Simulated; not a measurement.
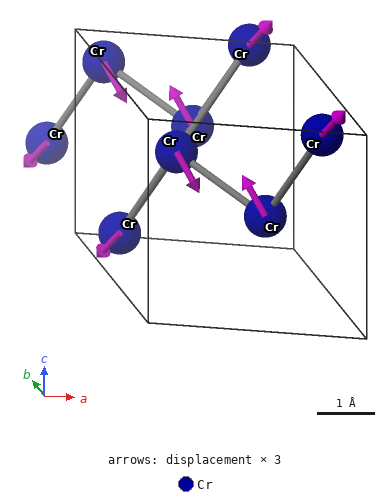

A relaxation of solid Cr (built on the alpha-gallium_64 type) (coarse preliminary run). The starting structure is drawn; purple arrows show the displacements (the part carried along by the change of the cell is left out), magnified 3 times.

The picture is a ball-and-stick view of the cell of the calculation, repeated 1 × 2 × 1 with one cell outlined, seen from a free direction.

Case: alpha-gallium type (Cmce, No. 64).

All numbers below come from an electronic-structure code, DFT PBE, scalar-relativistic, plane waves, PAW.

The input:
```yaml
crystal:
  lattice:
    - [2.0102088612, -3.4069312307, 0.0]
    - [2.0102088612, 3.4069312307, 0.0]
    - [0.0, 0.0, 4.0257655634]
  atoms:
    - { symbol: Cr, position: [0.1525, 0.8475, 0.0785] }
    - { symbol: Cr, position: [0.6525, 0.3475, 0.4215] }
    - { symbol: Cr, position: [0.8475, 0.1525, 0.9215] }
    - { symbol: Cr, position: [0.3475, 0.6525, 0.5785] }
basis:
  ecutwfc: 420
kpoints:
  mp_grid: { grid: [6, 6, 4] }
hamiltonian:
  xc: pbe
scf:
  occupations: { method: gaussian, width: 0.1 }
  lower_state_search: "off"
output:
  forces: true
  stress: true
  eigenvalues: true
relax:
  adjacent_minimum: "off"
  f_tol: 0.04
  max_steps: 70
  cell: { stress_tol: 0.4 }
```

### What did the optimiser do to the structure, and how much energy did it gain?

The largest moves relative to the cell, 0.28 Å, are those of Cr1, Cr2, Cr3 and Cr4. Cr4 goes roughly along [1 −1 −3]. The volume changes by −12.5 %, with a = b 3.956 → 4.794 Å (+21.2 %), c 4.026 → 2.774 Å (−31.1 %), γ 118.9° → 130.8°. Among the contacts that change: Cr1–Cr1 4.026 → 2.774 Å, Cr1–Cr2 3.322 → 2.429 Å, Cr1–Cr3 2.491 → 2.868 Å, Cr1–Cr3 (another image) 2.172 → 2.298 Å. New near contacts form: Cr1–Cr2 (3.32 → 2.43 Å), Cr3–Cr4 (3.32 → 2.43 Å). Among the angles between lasting bonds that change: Cr4–Cr1–Cr4 113.1° → 67.9°, Cr3–Cr1–Cr4 106.5° → 146.1°, Cr2–Cr1–Cr4 118.2° → 108.6°. The space group (tolerance 0.01 Å) goes from Cmce (No. 64) to Fmmm (No. 69). The energy falls by 528 meV per atom in 15 accepted moves (18 points after the start). The largest force component goes from 0.67 to 0.0053 eV/Å. The pressure goes from −1.47 to 0.12 GPa. The line search rejected the trial step at point 7 of the run, counted from 0. The SCF was repeated twice at an unchanged geometry on a basis and grid sized afresh for the cell, which shifted the energy by 43.4 meV per atom at most.

Limits of the set-up: the k-point mesh may be coarse for a cell with partly filled bands.

Timing: the PBE cell relaxation behind this (4 atoms in its input) needed 34 s (wall time) on one thread (processor not recorded). The program was a development build.
